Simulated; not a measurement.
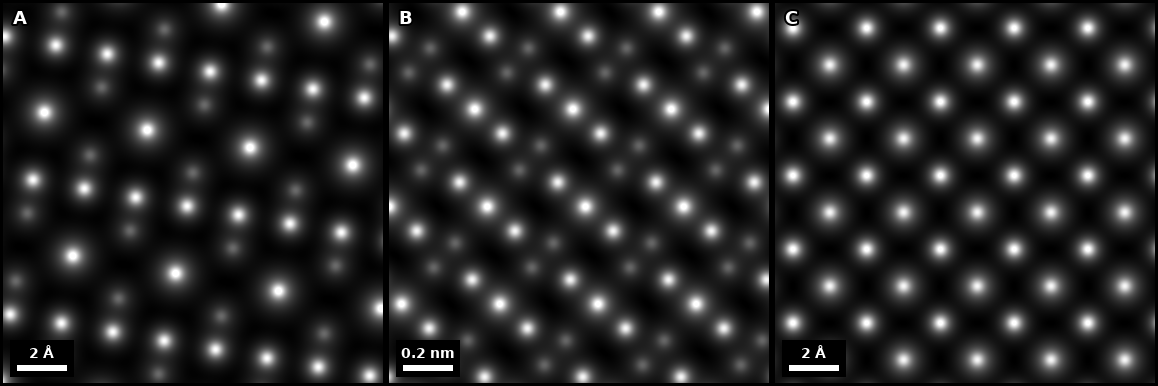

Three views of ThSi$_{2}$Pt$_{2}$ (I4/mmm, No. 139) along different zone axes. Computed as the sum of neutral-atom potentials (tabulated electron scattering factors, B = 0.5 Å²) projected along the beam and smoothed by 0.25 Å; brighter is more positive. The display is stretched by a gamma of 0.7; percentages refer to the linear signal. Structure used: the input geometry of an electronic-structure calculation (not necessarily at equilibrium).

Space group I4/mmm (No. 139). a = 4.203 Å, b = 4.203 Å, c = 11.007 Å, α = 90.00°, β = 90.00°, γ = 90.00°
| atom | site | symmetry | x | y | z |
| --- | --- | --- | --- | --- | --- |
| Th | 2a | 4/mmm | 0.0000 | 0.0000 | 0.0000 |
| Pt | 4d | -4m2 | 0.0000 | 0.5000 | 0.2500 |
| Si | 4e | 4mm | 0.0000 | 0.0000 | 0.3740 |

**Match the panels to the zone axes [001], [100] and [111].**

A is [100]: projected cell 4.20 × 5.89 Å, 111°, plane group c2mm. B is [111]: projected cell 3.96 × 3.96 Å, 97°, plane group c2mm. C is [001]: projected cell 2.97 × 2.97 Å, 90°, plane group p4mm.

Run time: the PBE single point behind this (5 atoms in its input) took 1.7 s of wall time on 8 threads of AMD EPYC 7R43 (Zen 3). Command: `dft run input.yaml --threads 8 --pin off --max-ram 12288MiB --backend cpu --events-out ev --progress --plain --runs-dir out`. The host was shared with other jobs. The program was a development build.
